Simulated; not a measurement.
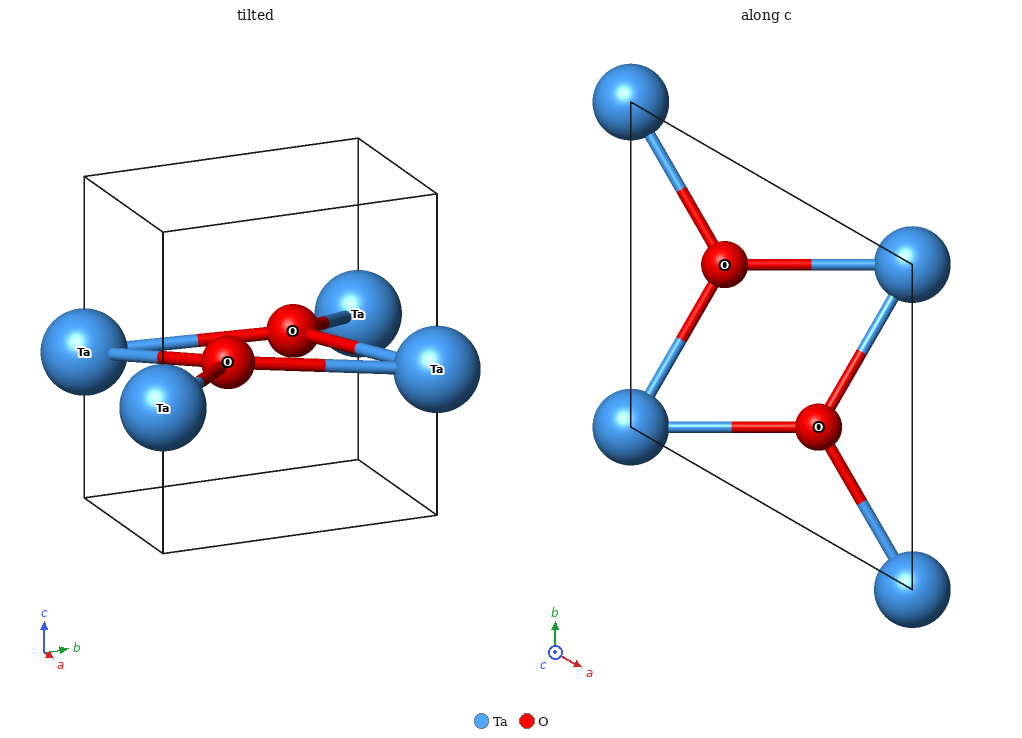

Ball-and-stick representation of a periodic structure, projected slightly off an axis and along the c axis. One conventional unit cell is framed, with atoms on its boundary repeated. Cell: a = 3.66 Å, b = 3.66 Å, c = 3.22 Å, α = 90.00°, β = 90.00°, γ = 120.00°.

The structure was taken from a random cell made by a generator, so it need not be a real form of the compound. Earlier steps of the study may have refined or changed the cell and positions. A calculation with the program used it as input.

Question: In words:

Answer: The material is TaO₂. Its lattice is primitive hexagonal, its space group P6mm (No. 183). Atoms per cell: 3 (1 Ta, 2 O). The Ta atoms are each bonded to six O at about 2.1 Å. About every O there are three Ta in a trigonal planar arrangement at about 2.1 Å. Some metal-metal contacts may not be counted. The contacts within bonding distance build TaO2 layers parallel to (001).

Level of theory and settings: DFT PBE, scalar-relativistic, plane waves, PAW, 420 eV cutoff, Brillouin-zone sampling on a 12×12×14 mesh, Gaussian smearing of 0.1 eV, no spin polarisation.

Question: Metal or not?

Answer: No gap: in this calculation bands cross the Fermi level.

Question: How are the electrons shared out in a Bader analysis?

Answer: Ta +2.24 e; O -1.12 e.

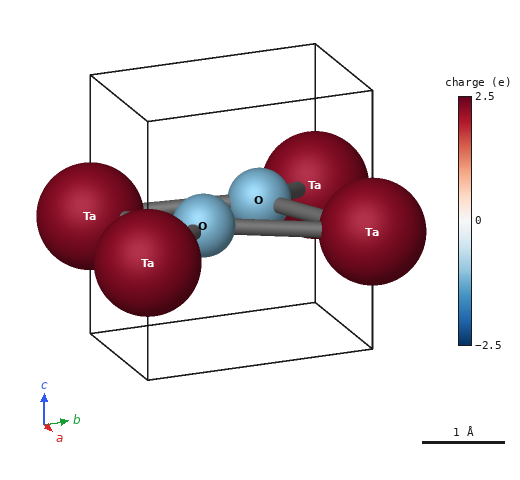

The atoms coloured by those charges. The run's cell of 3 atoms is drawn.

Question: Is this the optimised geometry for these settings?

Answer: Yes. All forces vanish to within 0.01 eV/Å. The pressure is 0.0 GPa, close to zero.

Timing: a run of the PBE single point behind this (3 atoms in its input) needed 84 s on one thread of Intel Xeon Platinum 8259CL (Skylake/Cascade Lake), with a peak memory of 0.44 GiB. The command was `dft run input.yaml --threads 1 --pin off --max-ram 2560MiB --backend cpu --events-out ev --progress --plain --runs-dir out`. The host was shared with other jobs. The program was a development build.
